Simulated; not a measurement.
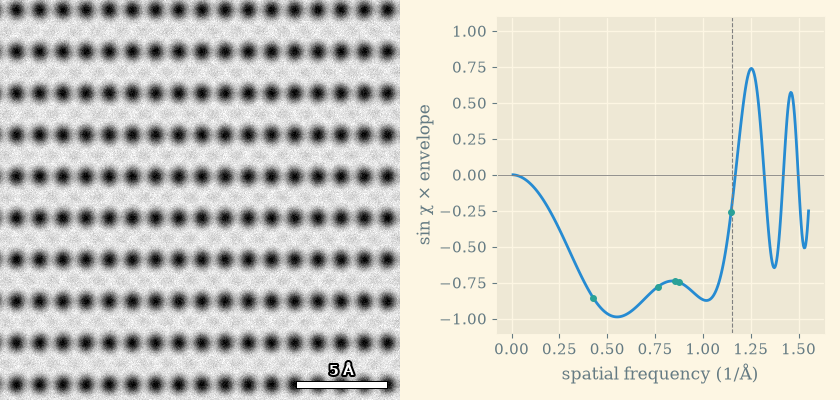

HRTEM-like image of V (P6_3/mmc, No. 194) along [210]. Simulated in the weak-phase-object approximation with neutral-atom potentials: 300 kV, Cs = 40 µm, defocus −106 Å (negative is underfocus), defocus spread 8 Å, aperture 1.15 1/Å. Shot noise was added. Structure: the geometry relaxed with DFT PBE, scalar-relativistic, plane waves, PAW; the starting structure was generated, so it need not be a known form of this composition.

The plot gives the contrast transfer function, the aperture (dashed) and the crystal's spatial frequencies that carry visible contrast (dots).

What point resolution do these settings give, and which lattice spacings pass?

Answer. About 0.9 Å (0.66 |Cs|^(1/4) λ^(3/4) with λ = 0.0197 Å). The spacings that carry visible contrast are {002} at 2.34 Å, {110} at 1.31 Å, {004} at 1.17 Å, {112} at 1.14 Å, {114} at 0.87 Å.

Do the atom columns appear dark or bright, and why?

Answer. Dark. With positive Cs and underfocus sin χ is negative over the pass band, so the strongest columns (V) come out darker than the background.

Timing: the PBE cell relaxation behind this (2 atoms in its input) needed 79 s of wall time on one thread (processor not recorded). The program was a development build.
